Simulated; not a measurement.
# Geometry relaxation of Nb16H (part 2 of 2)

Nb16H (defect cell, 17 atoms in the cell); DFT PBE-D3(BJ), scalar-relativistic, plane waves, PAW, no spin polarisation; cutoff 420 eV, 3×3×3 k-mesh, Fermi–Dirac smearing of 0.15 eV. It belongs to a series of runs on one base structure; here: end point B relaxed.

Geometry of the input (Å; fractional positions):
```
6.6000  0.0000  0.0000
0.0000  6.6000  0.0000
0.0000  0.0000  6.6000
Nb 0.0000  0.0000  0.0000
Nb 0.5000  0.0000  0.0000
Nb 0.0000  0.5000  0.0000
Nb 0.0000  0.0000  0.5000
Nb 0.2500  0.2500  0.2500
Nb 0.5000  0.5000  0.0000
Nb 0.5000  0.0000  0.5000
Nb 0.7500  0.2500  0.2500
Nb 0.0000  0.5000  0.5000
Nb 0.2500  0.7500  0.2500
Nb 0.2500  0.2500  0.7500
Nb 0.5000  0.5000  0.5000
Nb 0.7500  0.7500  0.2500
Nb 0.7500  0.2500  0.7500
Nb 0.2500  0.7500  0.7500
Nb 0.7500  0.7500  0.7500
H  0.7488  0.3765  0.0062
```

Output, continued:
```
  k-point 0: bands = ["-36.4358", "-36.2451", "-36.2294", "-36.2294", "-36.2135", "-36.2064", "-36.2034", "-36.1894", "-36.1894", "-36.1801", "-36.1800", "-36.1537", "-36.1521", "-36.1228", "-36.1227", "-35.9953", "-13.1817", "-13.1143", "-13.1118", "-13.1118", "-13.1079", "-13.1077", "-12.6845", "-12.6845", "-12.6840", "-12.5689", "-12.4940", "-12.4904", "-12.4904", "-12.4763", "-12.4736", "-12.4470", "-12.4446", "-12.4347", "-12.4346", "-12.4300", "-12.4283", "-12.2702", "-12.2701", "-12.2296", "-12.2281", "-12.2105", "-12.2105", "-12.2047", "-12.2047", "-12.1771", "-12.1771", "-12.1756", "-12.1752", "-12.1609", "-12.1571", "-12.1571", "-12.1526", "-12.1462", "-12.1462", "-11.7550", "-11.7521", "-11.7506", "-11.7465", "-11.7465", "-11.7419", "-11.7321", "-11.7317", "-11.7317", "10.6847", "12.4772", "14.0810", "14.1327", "14.1327", "14.1552", "14.1565", "14.1647", "14.1647", "14.7156", "15.3603", "15.3918", "15.3919", "15.4104", "15.4149", "16.0455", "16.1683", "16.1683", "16.1965", "16.2256", "16.2289", "16.4128", "16.6506", "16.7193", "16.7598", "16.7634", "16.7637", "16.7893", "16.7938", "16.7974", "16.7977", "16.8114", "16.8603", "18.2238", "18.2238", "18.2343", "18.5353", "18.7358", "18.7712", "18.7712", "18.7962", "18.7963", "18.8180", "18.8537", "18.8537", "18.8753", "18.8817", "18.8817", "19.6467", "20.1379", "20.1612", "20.1613", "20.1744", "20.1934", "20.2260", "20.3923", "20.3924", "20.4116", "20.4364", "20.5806", "21.1157", "21.1561", "21.1648", "21.1648", "21.1923", "21.1998"]
  k-point 1: bands = ["-36.4042", "-36.3195", "-36.2321", "-36.2277", "-36.2137", "-36.2060", "-36.2007", "-36.1909", "-36.1882", "-36.1817", "-36.1650", "-36.1503", "-36.1419", "-36.1240", "-36.0859", "-36.0168", "-13.0761", "-13.0226", "-13.0160", "-13.0016", "-12.9986", "-12.9970", "-12.8037", "-12.7779", "-12.7519", "-12.7285", "-12.7193", "-12.7175", "-12.6864", "-12.6497", "-12.6196", "-12.6154", "-12.4486", "-12.4454", "-12.3886", "-12.3697", "-12.2633", "-12.2563", "-12.2344", "-12.2057", "-12.2005", "-12.1927", "-12.1844", "-12.1770", "-12.1754", "-12.1633", "-12.1547", "-12.1035", "-12.0835", "-12.0225", "-12.0058", "-12.0051", "-12.0013", "-11.9670", "-11.9668", "-11.8647", "-11.8384", "-11.8344", "-11.8172", "-11.8157", "-11.8071", "-11.8069", "-11.7893", "-11.7880", "10.8891", "12.8658", "14.0603", "14.4353", "14.4519", "14.4578", "14.4795", "14.5114", "14.6531", "14.7185", "14.9313", "15.1686", "15.1694", "15.1884", "15.3343", "15.4401", "15.7938", "16.0058", "16.1168", "16.1788", "16.2015", "16.2804", "16.4613", "16.5597", "16.6100", "16.6268", "16.6816", "16.9690", "17.0001", "17.0030", "17.5319", "17.6439", "17.7177", "17.7362", "17.7801", "17.8369", "18.1357", "18.1609", "18.1677", "18.2788", "18.3713", "18.4869", "18.5504", "18.6035", "18.6388", "18.6410", "19.1671", "19.1905", "19.3022", "19.5455", "19.5864", "19.6202", "19.6265", "20.0327", "20.0747", "20.3292", "20.6747", "20.6892", "20.7133", "20.7283", "21.3396", "21.3494", "21.4382", "21.6635", "21.7190", "21.7342"]
  k-point 2: bands = ["-36.4043", "-36.3189", "-36.2275", "-36.2273", "-36.2273", "-36.2057", "-36.1915", "-36.1914", "-36.1787", "-36.1787", "-36.1774", "-36.1629", "-36.1242", "-36.1241", "-36.0927", "-36.0160", "-13.0844", "-13.0186", "-13.0068", "-13.0059", "-13.0007", "-13.0007", "-12.8153", "-12.7733", "-12.7401", "-12.7241", "-12.7228", "-12.7228", "-12.6903", "-12.6396", "-12.6195", "-12.6195", "-12.4527", "-12.4527", "-12.3716", "-12.3716", "-12.2471", "-12.2471", "-12.2288", "-12.2224", "-12.2224", "-12.1869", "-12.1856", "-12.1700", "-12.1636", "-12.1636", "-12.1579", "-12.1215", "-12.0780", "-12.0264", "-12.0032", "-12.0025", "-12.0025", "-11.9667", "-11.9667", "-11.8673", "-11.8392", "-11.8317", "-11.8178", "-11.8110", "-11.8110", "-11.8075", "-11.7884", "-11.7884", "10.8248", "12.8430", "14.0388", "14.4304", "14.4696", "14.4788", "14.4788", "14.5976", "14.6884", "14.6884", "14.8068", "15.1837", "15.1875", "15.1875", "15.3232", "15.4863", "15.9599", "15.9809", "15.9809", "16.1829", "16.2651", "16.2964", "16.5743", "16.5743", "16.5823", "16.6406", "16.9424", "16.9690", "16.9794", "16.9795", "17.5074", "17.6696", "17.6761", "17.6761", "17.7606", "17.8459", "18.1436", "18.1437", "18.2789", "18.2789", "18.3088", "18.4979", "18.5197", "18.6184", "18.6184", "18.6517", "18.9948", "19.1987", "19.3274", "19.4713", "19.6116", "19.6145", "19.6146", "20.0646", "20.0646", "20.2469", "20.5826", "20.7034", "20.7075", "20.7075", "21.3654", "21.3655", "21.4469", "21.6845", "21.7161", "21.7162"]
  k-point 13: bands = ["-36.3518", "-36.2958", "-36.2844", "-36.2765", "-36.2437", "-36.2357", "-36.2332", "-36.1919", "-36.1760", "-36.1469", "-36.1387", "-36.1351", "-36.1091", "-36.0932", "-36.0905", "-36.0463", "-12.9649", "-12.9261", "-12.9208", "-12.8742", "-12.8412", "-12.8347", "-12.8280", "-12.8123", "-12.7982", "-12.7914", "-12.7291", "-12.7214", "-12.7043", "-12.6994", "-12.5940", "-12.5641", "-12.5637", "-12.5390", "-12.5242", "-12.5212", "-12.4804", "-12.4588", "-12.4571", "-12.2835", "-12.2773", "-12.1335", "-12.1016", "-12.0896", "-12.0838", "-12.0766", "-12.0721", "-12.0576", "-12.0498", "-12.0058", "-12.0013", "-11.9984", "-11.9396", "-11.9253", "-11.9163", "-11.8997", "-11.8339", "-11.8289", "-11.8283", "-11.8213", "-11.8195", "-11.8073", "-11.8002", "-11.7891", "11.1066", "13.6490", "14.5102", "14.5136", "14.6739", "14.8827", "14.9061", "15.0826", "15.2290", "15.3073", "15.3579", "15.3735", "15.5581", "15.7124", "15.7944", "15.8399", "15.8756", "15.9455", "15.9538", "16.1759", "16.3346", "16.3698", "16.4780", "16.4971", "16.5105", "16.6584", "16.7572", "16.7690", "16.8549", "16.9334", "16.9918", "17.0156", "17.0734", "17.1653", "17.2017", "17.2444", "17.2869", "17.3356", "17.3497", "17.3964", "17.4138", "17.4813", "17.5358", "17.5580", "17.5994", "17.6108", "17.6869", "18.6450", "20.1310", "20.1785", "20.2764", "20.3001", "20.4968", "20.5362", "20.5660", "20.6004", "20.6133", "20.6421", "20.9051", "20.9346", "21.0405", "21.0881", "21.0948", "21.4328", "21.4688", "21.5244"]
--- Relaxed structure (5 steps of the walk, 4 accepted, 0 SCFs on fresh bases) ---
  F+E_penalty+E_count = -72865.63956191 eV   max|allowed force component| = 1.434e-2 eV/Å
  atoms:
    - { symbol: Nb, position: [0.0009553443166157418, -9.70011380591802e-5, 0.0003487675166018919] }
    - { symbol: Nb, position: [0.49890876580525206, -9.004936345771526e-5, 0.00035007633479467847] }
    - { symbol: Nb, position: [0.006951182651044496, 0.5059547707557575, 0.0003617213294400983] }
    - { symbol: Nb, position: [3.0923791513777964e-5, -0.0021042158648389825, 0.500390778442684] }
    - { symbol: Nb, position: [0.24993923384117944, 0.25182286568901874, 0.2500063677717441] }
    - { symbol: Nb, position: [0.4928960767770967, 0.5059812352334007, 0.0003687091831630991] }
    - { symbol: Nb, position: [0.49984850898756406, -0.0021035181153178845, 0.500392294076866] }
    - { symbol: Nb, position: [0.7499276403380921, 0.24416541345274376, 0.2574105381825249] }
    - { symbol: Nb, position: [-0.0004132261707696252, 0.49830386549758976, 0.5003155664694888] }
    - { symbol: Nb, position: [0.2499250247392991, 0.7522836136655415, 0.25042521123911227] }
    - { symbol: Nb, position: [0.24994268929269864, 0.2519094527943125, 0.7507169811924211] }
    - { symbol: Nb, position: [0.5002775680846842, 0.49831999447232544, 0.5003192442855375] }
    - { symbol: Nb, position: [0.7499331889632912, 0.7502406468725636, 0.251384261320197] }
    - { symbol: Nb, position: [0.7499344971196824, 0.2442826060585789, 0.7433801440243225] }
    - { symbol: Nb, position: [0.2499264808054892, 0.752290794320305, 0.7502137366540635] }
    - { symbol: Nb, position: [0.7499346178736453, 0.7502680519997167, 0.7493383879542677] }
    - { symbol: H, position: [0.7499147227836207, 0.375101053669819, 0.0004353040227702452] }
```

Trajectory as extended XYZ (Å, eV, eV/Å), 5 frames, from step=1 to step=5:
```
17
Lattice="6.6000 0.0000 0.0000 0.0000 6.6000 0.0000 0.0000 0.0000 6.6000" Properties=species:S:1:pos:R:3:forces:R:3 step=1 energy=-72865.49592
Nb    0.0000    0.0000    0.0000    0.1075  -0.1390  -0.0052
Nb    3.3000    0.0000    0.0000   -0.1098  -0.1423  -0.0052
Nb    0.0000    3.3000    0.0000    0.9823   0.5456  -0.0164
Nb    0.0000    0.0000    3.3000   -0.0185  -0.0512   0.0092
Nb    1.6500    1.6500    1.6500   -0.0006   0.0081   0.0046
Nb    3.3000    3.3000    0.0000   -1.0602   0.5882  -0.0180
Nb    3.3000    0.0000    3.3000    0.0201  -0.0496   0.0091
Nb    4.9500    1.6500    1.6500    0.0038  -0.6702   1.1786
Nb    0.0000    3.3000    3.3000    0.0045  -0.0089   0.0029
Nb    1.6500    4.9500    1.6500   -0.0017   0.0456  -0.0206
Nb    1.6500    1.6500    4.9500   -0.0005   0.0113  -0.0026
Nb    3.3000    3.3000    3.3000   -0.0049  -0.0083   0.0030
Nb    4.9500    4.9500    1.6500    0.0010   0.1529   0.1172
Nb    4.9500    1.6500    4.9500    0.0023  -0.4520  -0.7900
Nb    1.6500    4.9500    4.9500   -0.0018   0.0543   0.0122
Nb    4.9500    4.9500    4.9500    0.0010   0.1353  -0.1054
H     4.9423    2.4851    0.0406    0.0755  -0.0197  -0.3734
17
Lattice="6.6000 0.0000 0.0000 0.0000 6.6000 0.0000 0.0000 0.0000 6.6000" Properties=species:S:1:pos:R:3:forces:R:3 step=2 energy=-72865.35639 accepted=F
Nb    0.0293   -0.0354   -0.0015   -0.3666   0.4739   0.0378
Nb    3.2696   -0.0368   -0.0015    0.3715   0.4868   0.0376
Nb    0.1133    3.3752   -0.0012   -1.1268  -0.5865   0.0316
Nb    0.0254   -0.0299    3.3060   -0.3245   0.2538  -0.0419
Nb    1.6498    1.6441    1.6586    0.0029   0.2183  -0.1920
Nb    3.1858    3.3766   -0.0013    1.1132  -0.5892   0.0323
Nb    3.2748   -0.0297    3.3060    0.3210   0.2508  -0.0414
Nb    4.9502    1.5703    1.7624   -0.0061   0.6068  -1.0541
Nb    0.0063    3.3041    3.3010   -0.1867  -0.2078  -0.0147
Nb    1.6489    4.9806    1.6773    0.0078  -0.2491  -0.3319
Nb    1.6498    1.6470    4.9441    0.0026   0.2052   0.1828
Nb    3.2932    3.3047    3.3010    0.1885  -0.2105  -0.0150
Nb    4.9503    4.9905    1.6825   -0.0071  -0.5198  -0.3779
Nb    4.9501    1.5782    4.8429   -0.0054   0.5870   1.1188
Nb    1.6488    4.9816    4.9220    0.0082  -0.2646   0.3498
Nb    4.9503    4.9831    4.9234   -0.0072  -0.4512   0.3523
H     4.9464    2.4810    0.0190    0.0148  -0.0039  -0.0741
17
Lattice="6.6000 0.0000 0.0000 0.0000 6.6000 0.0000 0.0000 0.0000 6.6000" Properties=species:S:1:pos:R:3:forces:R:3 step=3 energy=-72865.63344
Nb    0.0002   -0.0011    0.0017    0.0467  -0.0266  -0.0034
Nb    3.2992   -0.0010    0.0017   -0.0462  -0.0270  -0.0034
Nb    0.0479    3.3243   -0.0004    0.0336   0.1078   0.0097
Nb   -0.0037   -0.0132    3.3014    0.0241   0.0141   0.0028
Nb    1.6497    1.6512    1.6532    0.0011   0.0467  -0.0260
Nb    3.2514    3.3246   -0.0004   -0.0628   0.1219   0.0095
Nb    3.3036   -0.0128    3.3014   -0.0248   0.0111   0.0030
Nb    4.9501    1.6253    1.6992   -0.0017  -0.1427   0.1175
Nb    0.0021    3.2998    3.3015   -0.0278  -0.0545  -0.0055
Nb    1.6497    4.9623    1.6466   -0.0006  -0.0039   0.0298
Nb    1.6497    1.6505    4.9490    0.0010   0.0588   0.0253
Nb    3.2975    3.2997    3.3015    0.0279  -0.0522  -0.0056
Nb    4.9497    4.9517    1.6525    0.0006   0.0257   0.0414
Nb    4.9501    1.6267    4.9045   -0.0018  -0.0739   0.0269
Nb    1.6497    4.9648    4.9542   -0.0005  -0.0196  -0.0264
Nb    4.9497    4.9520    4.9506    0.0007   0.0242  -0.0440
H     4.9457    2.4803    0.0224    0.0304  -0.0099  -0.1517
17
Lattice="6.6000 0.0000 0.0000 0.0000 6.6000 0.0000 0.0000 0.0000 6.6000" Properties=species:S:1:pos:R:3:forces:R:3 step=4 energy=-72865.63956
Nb    0.0063   -0.0006    0.0023   -0.0073  -0.0028   0.0006
Nb    3.2928   -0.0006    0.0023    0.0074  -0.0031   0.0006
Nb    0.0459    3.3393    0.0024    0.0108  -0.0117  -0.0007
Nb    0.0002   -0.0139    3.3026   -0.0019  -0.0015  -0.0012
Nb    1.6496    1.6620    1.6500   -0.0004  -0.0114   0.0027
Nb    3.2531    3.3395    0.0024   -0.0102  -0.0128  -0.0011
Nb    3.2990   -0.0139    3.3026    0.0015  -0.0014  -0.0011
Nb    4.9495    1.6115    1.6989    0.0004   0.0134   0.0102
Nb   -0.0027    3.2888    3.3021    0.0024   0.0128   0.0021
Nb    1.6495    4.9651    1.6528    0.0002   0.0014  -0.0011
Nb    1.6496    1.6626    4.9547   -0.0005  -0.0143  -0.0034
Nb    3.3018    3.2889    3.3021   -0.0023   0.0123   0.0020
Nb    4.9496    4.9516    1.6591   -0.0001   0.0046  -0.0073
Nb    4.9496    1.6123    4.9063    0.0000   0.0087  -0.0126
Nb    1.6495    4.9651    4.9514    0.0002   0.0017   0.0039
Nb    4.9496    4.9518    4.9456   -0.0001   0.0038   0.0068
H     4.9494    2.4757    0.0029    0.0001   0.0002  -0.0003
17
Lattice="6.6000 0.0000 0.0000 0.0000 6.6000 0.0000 0.0000 0.0000 6.6000" Properties=species:S:1:pos:R:3:forces:R:3 step=5 energy=-72865.63956
Nb    0.0063   -0.0006    0.0023   -0.0073  -0.0028   0.0006
Nb    3.2928   -0.0006    0.0023    0.0074  -0.0031   0.0006
Nb    0.0459    3.3393    0.0024    0.0108  -0.0117  -0.0007
Nb    0.0002   -0.0139    3.3026   -0.0019  -0.0015  -0.0012
Nb    1.6496    1.6620    1.6500   -0.0004  -0.0114   0.0027
Nb    3.2531    3.3395    0.0024   -0.0102  -0.0128  -0.0012
Nb    3.2990   -0.0139    3.3026    0.0015  -0.0014  -0.0011
Nb    4.9495    1.6115    1.6989    0.0004   0.0134   0.0102
Nb   -0.0027    3.2888    3.3021    0.0024   0.0128   0.0021
Nb    1.6495    4.9651    1.6528    0.0002   0.0014  -0.0011
Nb    1.6496    1.6626    4.9547   -0.0005  -0.0143  -0.0034
Nb    3.3018    3.2889    3.3021   -0.0023   0.0123   0.0020
Nb    4.9496    4.9516    1.6591   -0.0001   0.0046  -0.0073
Nb    4.9496    1.6123    4.9063    0.0000   0.0087  -0.0126
Nb    1.6495    4.9651    4.9514    0.0002   0.0017   0.0039
Nb    4.9496    4.9518    4.9456   -0.0001   0.0038   0.0068
H     4.9494    2.4757    0.0029    0.0001   0.0002  -0.0003
```

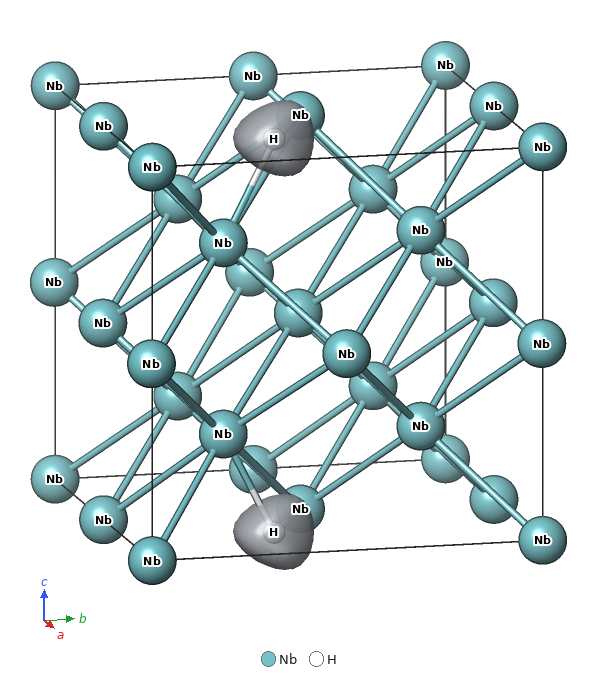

Isosurface of the ELF at 0.6 (grey), seen slightly off an axis. Only the valence region is drawn (cores and ρ < 0.01 e/Å³ removed). Sticks mark near contacts. The outline is the calculation cell. Along the contacts the grid gives the following. Nb–H (1.90 Å): the ELF climbs to about 1 towards the hydrogen, as it does in any bond to H. Nb–Nb (2.82 Å): the ELF is about 0.25 at the midpoint; no shared electron pair. The plotted fields are those of the smooth pseudo-waves, so they aren't physical inside the PAW spheres.

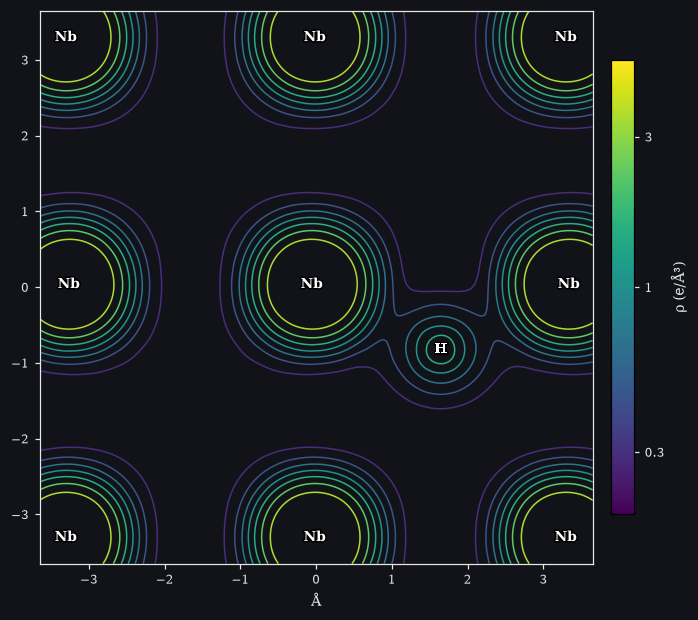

Valence electron density on the (001) plane of the calculation cell. The section cuts through Nb and H sites. Nb–H (1.90 Å): the density is about 0.78 e/Å³ at the midpoint, with its minimum of 0.47 e/Å³ about 1.2 Å from Nb. Away from the nuclei the density in this plane falls to 0.19 e/Å³ at its lowest.

Results in brief:

```json
{"quantity": "outcome", "value": "converged"}
{"quantity": "electrons treated", "value": "209"}
{"quantity": "free energy", "value": "−72865.6396 eV"}
{"quantity": "Fermi energy", "value": "17.945 eV"}
{"quantity": "final volume", "value": "287.50 Å³"}
{"quantity": "largest force (length of the vector) at the end", "value": "0.017 eV/Å"}
{"quantity": "hardware", "value": "4 threads of Intel Xeon (Granite Rapids), 16 GiB of memory available, shared host"}
{"quantity": "wall time", "value": "35 s (CPU time 2.3 min)"}
{"quantity": "peak memory", "value": "1.4 GiB"}
```
